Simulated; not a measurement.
## Single-point calculation of Sr8Zr6B2O24

- system: Sr8Zr6B2O24 (defect cell, 40 atoms in the cell)
- method: DFT, r2SCAN, PAW, plane waves

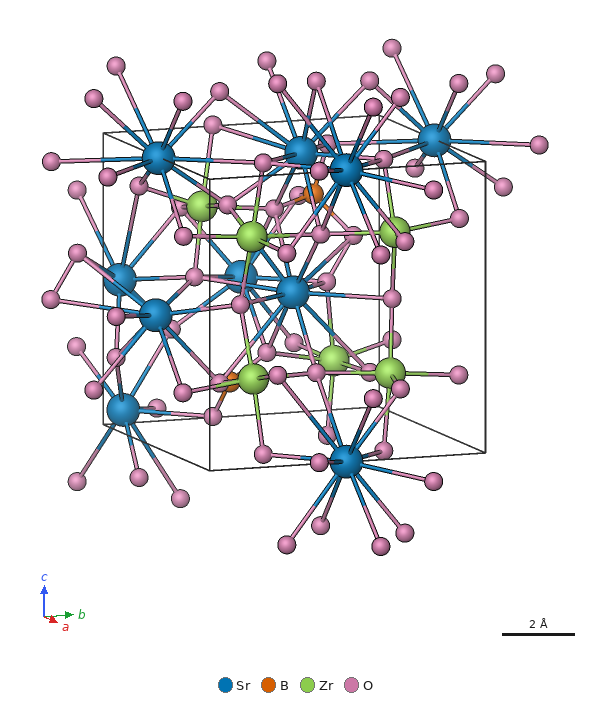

*The structure as given in the input (ball-and-stick view of the cell of the calculation, seen slightly off an axis; bonded neighbours outside the cell are drawn too).*

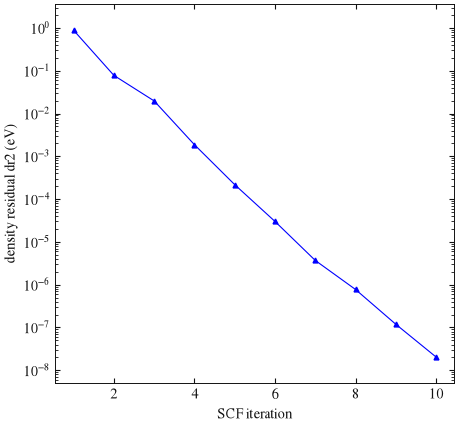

*Convergence of the self-consistent field: density residual dr2 against the SCF iteration.*

The residual falls at every step.

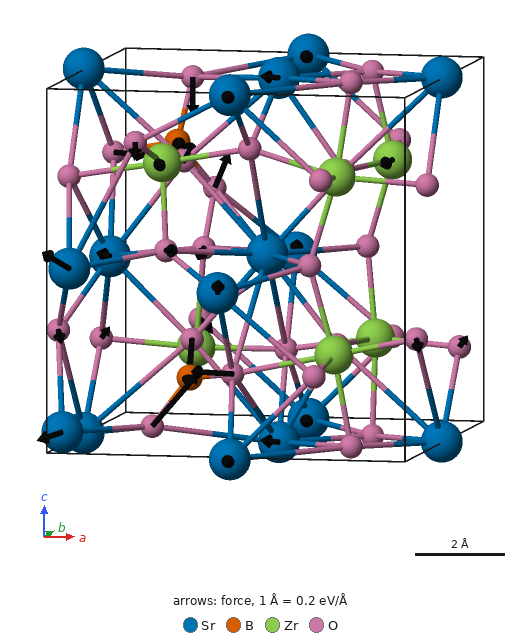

*Forces on the atoms as black arrows (ball-and-stick view of the cell of the calculation, seen slightly off an axis); the smallest are left out.*

The largest act on O17, O35 (0.32 eV/Å); O29 (0.28 eV/Å); O36 (0.23 eV/Å); Sr2 (0.21 eV/Å), among others. Atoms are counted from 1 in the order of the input and aren't labelled in the picture. 

The input and output of the run follow.

## The input
```yaml
crystal:
  lattice:
    - [8.260000, 0.000000, 0.000000]
    - [0.000000, 8.260000, 0.000000]
    - [0.000000, 0.000000, 8.260000]
  atoms:
    - { symbol: Sr, position: [0.029815, 0.061359, 0.051311] }
    - { symbol: Sr, position: [0.053770, 0.039950, 0.502894] }
    - { symbol: Sr, position: [0.993292, 0.498448, 0.999832] }
    - { symbol: Sr, position: [0.072907, 0.471931, 0.489395] }
    - { symbol: Sr, position: [0.509978, 0.004052, 0.994476] }
    - { symbol: Sr, position: [0.475069, 0.006894, 0.449922] }
    - { symbol: Sr, position: [0.535891, 0.510779, 0.985918] }
    - { symbol: Sr, position: [0.507171, 0.492290, 0.503966] }
    - { symbol: B, position: [0.325300, 0.333957, 0.177661] }
    - { symbol: B, position: [0.215696, 0.678136, 0.784031] }
    - { symbol: Zr, position: [0.266781, 0.254935, 0.775391] }
    - { symbol: Zr, position: [0.254678, 0.737260, 0.214631] }
    - { symbol: Zr, position: [0.745682, 0.256313, 0.258960] }
    - { symbol: Zr, position: [0.753272, 0.248659, 0.748377] }
    - { symbol: Zr, position: [0.753291, 0.749706, 0.250292] }
    - { symbol: Zr, position: [0.801091, 0.748384, 0.741353] }
    - { symbol: O, position: [0.225981, 0.310173, 0.044564] }
    - { symbol: O, position: [0.283655, 0.221737, 0.538075] }
    - { symbol: O, position: [0.249917, 0.715708, 0.958888] }
    - { symbol: O, position: [0.284791, 0.700053, 0.492283] }
    - { symbol: O, position: [0.788603, 0.276083, 0.005928] }
    - { symbol: O, position: [0.681884, 0.234231, 0.505185] }
    - { symbol: O, position: [0.749040, 0.727914, 0.984330] }
    - { symbol: O, position: [0.727265, 0.766572, 0.500388] }
    - { symbol: O, position: [0.975759, 0.256107, 0.308172] }
    - { symbol: O, position: [0.000702, 0.279406, 0.728860] }
    - { symbol: O, position: [0.000147, 0.691334, 0.238596] }
    - { symbol: O, position: [0.034722, 0.694266, 0.749175] }
    - { symbol: O, position: [0.465312, 0.242639, 0.201146] }
    - { symbol: O, position: [0.510990, 0.253390, 0.819288] }
    - { symbol: O, position: [0.498553, 0.773597, 0.211041] }
    - { symbol: O, position: [0.294661, 0.792960, 0.647147] }
    - { symbol: O, position: [0.216625, 0.963202, 0.266477] }
    - { symbol: O, position: [0.239034, 0.037434, 0.853993] }
    - { symbol: O, position: [0.300460, 0.477243, 0.265886] }
    - { symbol: O, position: [0.270335, 0.516275, 0.751602] }
    - { symbol: O, position: [0.745499, 0.001374, 0.227036] }
    - { symbol: O, position: [0.765639, 0.995803, 0.767434] }
    - { symbol: O, position: [0.699901, 0.502233, 0.258069] }
    - { symbol: O, position: [0.715633, 0.511890, 0.735172] }
  symmetry: { detect: false }
kpoints:
  mp_grid: { grid: [1, 1, 1], shift: [0.25, 0.25, 0.25] }
hamiltonian:
  xc: r2scan
scf:
  occupations: { method: fermi_dirac, width: 0.01 }
output:
  forces: true
  eigenvalues: true
  populations: true
  eigenstates: { kpoints: [[0.25, 0.25, 0.25]], e_range: [-6.0, 6.0], localisation: true }
```

Launched with:
```bash
dft run in.yaml --threads 8 --pin off --max-ram 13300MiB --runs-dir r --events-out ev --progress --plain
```

## The program's output
```
Pseudopotentials: kind: paw
Functional definition: r2SCAN
  parameter k0 = 0.174
  parameter k1 = 0.065
  parameter a1 = 4.9479
  exchange = r2scan_x(k0 = k0, k1 = k1, a1 = a1)
  correlation = r2scan_c
Crystal: 40 atoms, lattice volume = 563.560 Å³
Basis set: ecut = 500 eV, 14243 PW (Γ), exchange–correlation on 256×256×256 points (64 copies of the dense FFT grid, shifted against one another)
Bands: 191, of which v1, the nominal top of the filled ones, is band 151 counted from 1 (150 counted from 0)
Symmetry: 1 space group operations
k-points: 1
Non-local potential: Sr, projectors of the file, l = 0: 3, l = 1: 2, l = 2: 2
Non-local potential: B, projectors of the file, l = 0: 2, l = 1: 2, l = 2: 1
Non-local potential: Zr, projectors of the file, l = 0: 3, l = 1: 2, l = 2: 2, l = 3: 2
Non-local potential: O, projectors of the file, l = 0: 2, l = 1: 2, l = 2: 1
PAW form: soft (Blöchl's): semilocal exchange-correlation on the pseudo side does not see the compensation charge
PAW frozen core: Sr, regenerated for the run's functional (the file was generated under x = pbe(κ = 0.804, μ = 0.2195149727645171), c = pbe(β = 0.06672455060314922))
PAW frozen core: B, regenerated for the run's functional (the file was generated under x = pbe(κ = 0.804, μ = 0.2195149727645171), c = pbe(β = 0.06672455060314922))
PAW frozen core: Zr, regenerated for the run's functional (the file was generated under x = pbe(κ = 0.804, μ = 0.2195149727645171), c = pbe(β = 0.06672455060314922))
PAW frozen core: O, regenerated for the run's functional (the file was generated under x = pbe(κ = 0.804, μ = 0.2195149727645171), c = pbe(β = 0.06672455060314922))
PAW one-centre angular grid: Sr, 302 points (default); XC on 160 Gauss nodes
PAW one-centre angular grid: B, 302 points (default); XC on 160 Gauss nodes
PAW one-centre angular grid: Zr, 590 points (default); XC on 160 Gauss nodes
PAW one-centre angular grid: O, 302 points (default); XC on 160 Gauss nodes
Initial density: superposition of atomic densities (neutral atoms: chi_scale 0, normalization atom), corrected by the library's trained network
Initial wavefunctions: pseudopotential atomic-orbital guess
Functional: x = r2scan, c = r2scan; τ floored in thin density (d = 2e-4 eV/Å³)
SCF iter   1: F=—  HF=-67635.929172 eV  |F-HF|=—  |Δ(HF+E_count)|=         —  Δρ=1.11e-2  dr2=8.84e-1  dr2_τ=2.15e0  ethr=1.77e-3  ⟨swp⟩=8.0  Hψ=953  notcnv=0  defer=10
preconditioner: auto → Resta (q_TF=auto, 2.459 Å⁻¹)  ε∞=3.8  [insulator: Δε(μ)=4.052 eV  Ē_g=14.520 eV  σ=0.010 eV  W_gap=1.00  n_scr=146 (ndim 8)  ℏωp=24.1 eV  f_vac=0.028  D(μ)=0.00/eV (n_scr^D=0)  ε∞_Penn≈3.8]
SCF iter   2: F=—  HF=-67636.893363 eV  |F-HF|=—  |Δ(HF+E_count)|=   9.64e-1  Δρ=5.60e-3  dr2=7.79e-2  dr2_τ=3.37e-2  ethr=2.93e-4  ⟨swp⟩=3.0  Hψ=352  notcnv=0  defer=33
SCF iter   3: F=—  HF=-67636.891104 eV  |F-HF|=—  |Δ(HF+E_count)|=   2.26e-3  Δρ=2.39e-3  dr2=1.97e-2  dr2_τ=2.27e-3  ethr=2.58e-5  ⟨swp⟩=3.0  Hψ=317  notcnv=0  defer=33
SCF iter   4: F=—  HF=-67636.890020 eV  |F-HF|=—  |Δ(HF+E_count)|=   1.08e-3  Δρ=6.57e-4  dr2=1.87e-3  dr2_τ=3.53e-4  ethr=6.52e-6  ⟨swp⟩=3.0  Hψ=268  notcnv=0  defer=33
SCF iter   5: F=—  HF=-67636.889900 eV  |F-HF|=—  |Δ(HF+E_count)|=   1.20e-4  Δρ=2.21e-4  dr2=2.18e-4  dr2_τ=3.83e-5  ethr=6.18e-7  ⟨swp⟩=2.0  Hψ=276  notcnv=0  defer=33
SCF iter   6: F=—  HF=-67636.890021 eV  |F-HF|=—  |Δ(HF+E_count)|=   1.21e-4  Δρ=7.93e-5  dr2=3.01e-5  dr2_τ=4.65e-6  ethr=7.23e-8  ⟨swp⟩=2.0  Hψ=255  notcnv=0  defer=33
SCF iter   7: F=—  HF=-67636.891225 eV  |F-HF|=—  |Δ(HF+E_count)|=   1.20e-3  Δρ=2.86e-5  dr2=3.69e-6  dr2_τ=6.36e-7  ethr=9.96e-9  ⟨swp⟩=2.0  Hψ=310  notcnv=0  defer=33
SCF iter   8: F=—  HF=-67636.891227 eV  |F-HF|=—  |Δ(HF+E_count)|=   1.31e-6  Δρ=1.16e-5  dr2=7.73e-7  dr2_τ=7.77e-8  ethr=1.22e-9  ⟨swp⟩=2.0  Hψ=277  notcnv=0  defer=33
SCF iter   9: F=—  HF=-67636.891227 eV  |F-HF|=—  |Δ(HF+E_count)|=   4.80e-8  Δρ=4.55e-6  dr2=1.19e-7  dr2_τ=1.45e-8  ethr=2.56e-10  ⟨swp⟩=2.0  Hψ=277  notcnv=0  defer=33
SCF iter  10: F=-67636.891227 eV  HF=-67636.891227 eV  |F-HF|=1.44e-9  |Δ(HF+E_count)|=   6.88e-9  Δρ=1.90e-6  dr2=2.04e-8  dr2_τ=2.72e-9  ethr=3.31e-11  ⟨swp⟩=16.0  Hψ=1224  notcnv=0
SCF 1 converged in 10 iterations: F = -67636.891227 eV  dr2 = 2.04e-8
  greatest PAW one-centre occupation: 0.991 electrons in one spin orbital (limit 2), on the Zr atom at site 10 (counted from 0), in its partial waves of l = 1
NSCF: frozen V_eff on 1 k-points
SCF converged after 10 iterations
Free energy (F): -67636.891227 eV
Harris-Foulkes:  -67636.891227 eV  (|F-HF|=1.44e-9)
Internal energy: -67636.891227 eV  (E = F + TS)
E sigma→0 (E₀):  -67636.891227 eV
Fermi energy:    9.967726 eV
--- Per-component energies (eV) ---
  E_band       = -1612.596654
  E_kinetic    = 8315.693508
  E_local      = -18143.529928  (includes V_loc(G=0)·N_el)
  E_nonlocal   = 3219.785898
  E_hartree    = 5857.992162
  E_xc         = -4092.568714
  E_vxc        = -5346.291615  (∫ρ·V_xc dr)
  E_paw        = -43540.668023  (= ΣΔE_a)
  E_vpaw       = -1696.128415  (= ΣTr[D̂ρ^β])
  E_aug_tail   = 0.024576  (compensation charges beyond the density's cutoff)
  E_vtau       = 321.866732  (kinetic-family band-sum trace: ∫τ·v_τ [+ j·A + Jᵃ·Aᵃ] dr)
  E_ewald      = -19250.660498
  E_core_change = -2.960208  (= ΣΔE_core)
  E_smearing   = -0.000000  (= −TS)
  E_closure    = 0.000000  (closes the sum)
  Σ components = -67636.891227   (vs F -67636.891227, Δ=0.00e0)
--- Forces (eV/Å), atoms counted from 1 ---
  atom   1  Sr    -0.10395583    -0.07362521    -0.03439741
  atom   2  Sr    -0.09143600    -0.16147994     0.09097039
  atom   3  Sr    -0.01011797    -0.02211407     0.00859454
  atom   4  Sr    -0.07545292     0.04443824     0.01032012
  atom   5  Sr     0.00035606    -0.09178589    -0.01217083
  atom   6  Sr     0.01805971    -0.06258680     0.06937753
  atom   7  Sr    -0.09691013     0.03341348     0.00319576
  atom   8  Sr    -0.04646842     0.01245537     0.03647553
  atom   9  B     -0.01826440    -0.02172293    -0.00255478
  atom  10  B      0.03203771    -0.08536521    -0.01095779
  atom  11  Zr    -0.01575603    -0.08349115    -0.01773176
  atom  12  Zr    -0.01504162     0.08458064     0.04991072
  atom  13  Zr     0.01791989    -0.01260841     0.02262451
  atom  14  Zr     0.01335908    -0.01504935    -0.01830697
  atom  15  Zr     0.00684175     0.01680973    -0.01327074
  atom  16  Zr    -0.07196995     0.06814609    -0.03914316
  atom  17  O      0.20768075     0.04298146     0.24586883
  atom  18  O      0.03693662     0.08532563    -0.01136718
  atom  19  O      0.00464083    -0.01454768    -0.17797046
  atom  20  O     -0.04323211     0.06413092    -0.06425505
  atom  21  O     -0.01999854    -0.00919425    -0.00931841
  atom  22  O      0.03560588    -0.01477702     0.00510559
  atom  23  O      0.02687718     0.04135717     0.01479828
  atom  24  O     -0.00752865     0.01997305     0.02008244
  atom  25  O      0.00638974     0.03199002    -0.06911816
  atom  26  O     -0.00228676     0.00377771     0.01783190
  atom  27  O      0.03548262     0.02058232     0.05180753
  atom  28  O      0.15688812     0.01022639    -0.01262903
  atom  29  O     -0.22799766     0.15581599    -0.01126573
  atom  30  O     -0.00502096     0.00600231    -0.03887494
  atom  31  O     -0.03655644    -0.02562211     0.01518062
  atom  32  O      0.06151746     0.03293973     0.16131521
  atom  33  O      0.06563755    -0.02466177    -0.06544247
  atom  34  O      0.00350657    -0.03266407    -0.08012099
  atom  35  O      0.03649665    -0.25649512    -0.18680079
  atom  36  O     -0.01532244     0.22671213     0.04417138
  atom  37  O      0.04091538    -0.00668528     0.01441619
  atom  38  O      0.01787869    -0.00861080     0.00566949
  atom  39  O      0.03960535     0.01036415     0.00747558
  atom  40  O      0.03884249     0.01118611    -0.01939103
  max |Σ_I F_I| component: 1.59e-4 eV/Å
--- Band table (eV) ---
  k-point 0: bands = ["-41.3539", "-41.2700", "-41.1717", "-41.0791", "-40.8239", "-40.3034", "-26.3249", "-26.1547", "-26.0632", "-26.0279", "-26.0046", "-25.9219", "-25.8519", "-25.7634", "-19.1131", "-18.9402", "-18.9316", "-18.8811", "-18.8665", "-18.8067", "-18.7422", "-18.6690", "-18.6508", "-18.6283", "-18.6204", "-18.5621", "-18.5233", "-18.3832", "-18.3407", "-18.0873", "-17.9899", "-17.9292", "-13.8029", "-11.9786", "-11.4718", "-10.6660", "-10.5928", "-10.2916", "-10.0134", "-9.8692",
      "-9.8285", "-9.6728", "-9.6007", "-9.4979", "-9.4269", "-9.3664", "-9.1898", "-9.0819", "-9.0427", "-8.9822", "-8.9587", "-8.9402", "-8.9013", "-8.8038", "-8.4781", "-8.0860", "-7.6241", "-7.5985", "-7.5607", "-7.4960", "-7.4728", "-7.4484", "-7.4279", "-7.4055", "-7.3957", "-7.3627", "-7.3246", "-7.3007", "-7.2802", "-7.2484", "-7.1900", "-7.1049", "-7.0767", "-7.0172", "-6.9341", "-6.8827", "-6.8282", "-6.7609", "-6.6370", "-6.4265",
      "0.8416", "1.4991", "2.0790", "2.4980", "2.7343", "2.8256", "2.8849", "3.4785", "3.6525", "3.8896", "4.0515", "4.0880", "4.1640", "4.2035", "4.2394", "4.3181", "4.4107", "4.5051", "4.6439", "4.7266", "4.8212", "4.9180", "5.0112", "5.0555", "5.1410", "5.1801", "5.2199", "5.2909", "5.3388", "5.4100", "5.4898", "5.5129", "5.6067", "5.6376", "5.6743", "5.7423", "5.7830", "5.8673", "5.9053", "5.9935",
      "6.0858", "6.1001", "6.1242", "6.1955", "6.2463", "6.3235", "6.3787", "6.4281", "6.4452", "6.5205", "6.5688", "6.6340", "6.6609", "6.7014", "6.7443", "6.8072", "6.8293", "6.8549", "6.8946", "6.9337", "6.9953", "7.0679", "7.1741", "7.2030", "7.2344", "7.3356", "7.3467", "7.3951", "7.5364", "7.7106", "8.0212", "11.9142", "12.1694", "12.3785", "12.4618", "12.5919", "12.6841", "12.7712", "13.0575", "13.1495",
      "13.2297", "13.3539", "13.4020", "13.5066", "13.5549", "13.5978", "13.7577", "13.8252", "13.8788", "14.0323", "14.1246", "14.2029", "14.4129", "14.4877", "14.6141", "14.7409", "14.8687", "14.9535", "15.0465", "15.1416", "15.2745", "15.3173", "15.3685", "15.4476", "15.5378", "15.5952", "15.7482", "15.7702", "15.8045", "15.8859", "15.9933"]
--- Löwdin populations: 40 sites ---
  site symbol       q [e]
     0     Sr      8.2377
     1     Sr      8.2393
     2     Sr      8.2297
     3     Sr      8.2411
     4     Sr      8.2395
     5     Sr      8.2413
     6     Sr      8.2160
     7     Sr      8.2405
     8      B      2.4943
     9      B      2.4532
    10     Zr     10.7412
    11     Zr     10.6700
    12     Zr     10.6847
    13     Zr     10.6209
    14     Zr     10.6073
    15     Zr     10.6339
    16      O      6.7812
    17      O      7.0349
    18      O      6.7247
    19      O      6.6311
    20      O      6.9713
    21      O      6.9251
    22      O      6.9307
    23      O      6.8673
    24      O      6.9856
    25      O      6.9616
    26      O      6.9298
    27      O      6.6926
    28      O      6.7771
    29      O      6.9049
    30      O      6.9040
    31      O      6.3822
    32      O      6.9775
    33      O      6.9451
    34      O      6.7660
    35      O      6.7842
    36      O      6.9216
    37      O      6.8677
    38      O      6.9016
    39      O      6.9444
  spilling = 0.008931 (of n_electrons = 302.000000)
```

## Key numbers

- outcome: converged
- electrons treated: 302
- free energy: −67636.8912 eV
- Fermi energy: 9.968 eV
- largest force (length of the vector): 0.325 eV/Å
- hardware: 8 threads of Arm Neoverse-N1, 14 GiB of memory available, shared host
- wall time: 31 s (CPU time 3.9 min)
- peak memory: 1.9 GiB

## Notes

The k-point mesh may be coarse for a cell of this size, so the results may not be converged.
